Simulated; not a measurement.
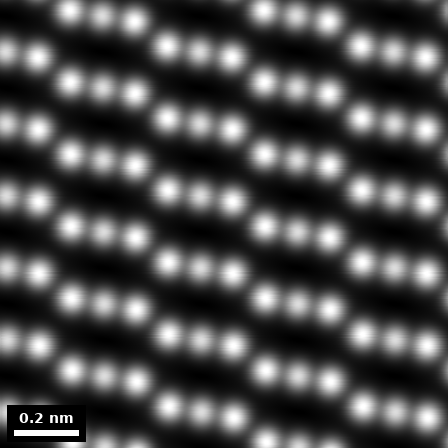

HAADF-like image of Sb₂Ru (P-3m1, No. 164). Simulated incoherent Z contrast: every atom adds Z^1.7 spread by a probe of 0.64 Å full width; channelling and multiple scattering are left out. The probe carries 25 % of its weight in a tail 2.5 times as wide. The display is stretched by a gamma of 0.65; percentages refer to the linear signal. A slight drift was added. Structure: the end point of a relaxation at fixed volume with DFT PBEsol, scalar-relativistic, plane waves, PAW; the starting structure was generated, so it need not be a known form of this composition.

Space group P-3m1 (No. 164). a = 3.499 Å, b = 3.499 Å, c = 5.883 Å, α = 90.00°, β = 90.00°, γ = 120.00°
```tsv
atom	site	symmetry	x	y	z
Ru	1a	-3m.	0.0000	0.0000	0.0000
Sb	2d	3m.	0.3333	0.6667	0.2890
```

Which beam direction gives this image, [001], [121], [201] or [310]? (Directions equivalent by symmetry count as one.)

Answer. [201]. The projected cells are 3.50 × 3.50 Å, 120° for [001]; 2.74 × 2.74 Å, 101° for [121]; 2.25 × 3.23 Å, 110° for [201]; 1.15 × 5.88 Å, 90° for [310], and the image repeats as the [201] one does.

Run time: the PBEsol fixed-volume relaxation behind this (3 atoms in its input) needed 13 s on 4 threads (processor not recorded). The program was a development build.
